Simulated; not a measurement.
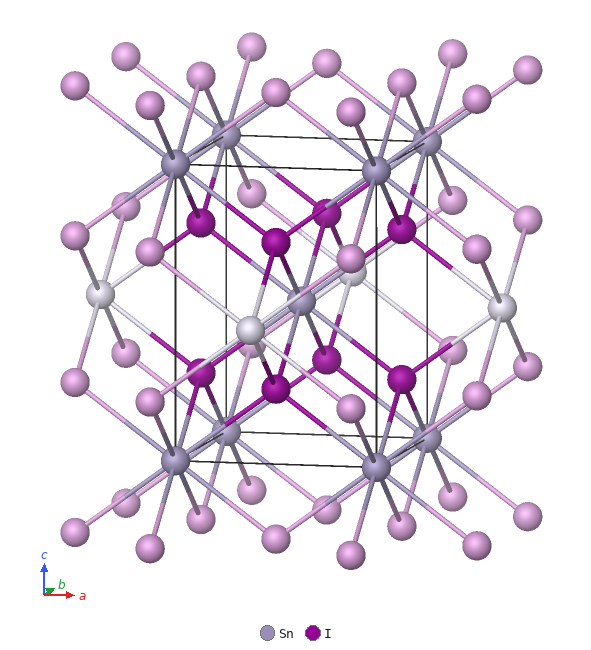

Drawn in the ball-and-stick manner and seen slightly off an axis. One conventional unit cell is outlined, and atoms on its boundary appear in each equivalent place. Bonded atoms from the next cells complete the picture, in fainter colours.

SnI2, space group Immm (No. 71), a = 5.402 Å, b = 5.669 Å, c = 7.829 Å, α = 90.00°, β = 90.00°, γ = 90.00°. It derives from a structure type filled with these elements by a generator (whether the compound takes this form wasn't checked). The cell was then strained or its atoms displaced on purpose. It went into a calculation with the program.

This one geometry was computed with an electronic-structure code (DFT, plane waves, PAW) at three levels of theory: r2SCAN, PBE and HSE06. It was relaxed with r2SCAN and then strained.

### How does the band gap change with the level of theory?

PBE: a gap of 1.45 eV, indirect; r2SCAN: a gap of 1.77 eV, indirect; HSE06: a gap of 2.14 eV, indirect.

### Collect the results in a table.

| level | cutoff (eV) | k-mesh of the run's cell | gap (eV) | pressure (GPa) |
| --- | --- | --- | --- | --- |
| r2SCAN | 500 | 6×6×6 | 1.77 | 0.0 |
| PBE | 420 | 6×6×6 | 1.45 | 0.4 |
| HSE06 | 420 | 4×4×4 | 2.14 | -0.2 |

Gaps are taken on the k-mesh, the band path or extra points of each run.

Wall times with 3 atoms in the input: PBE single point, 2.9 s; r2SCAN single point, 6.9 s; HSE06 single point, 57 s. They ran on 4 threads (processor not recorded). This isn't a like-for-like benchmark. The program was a development build.
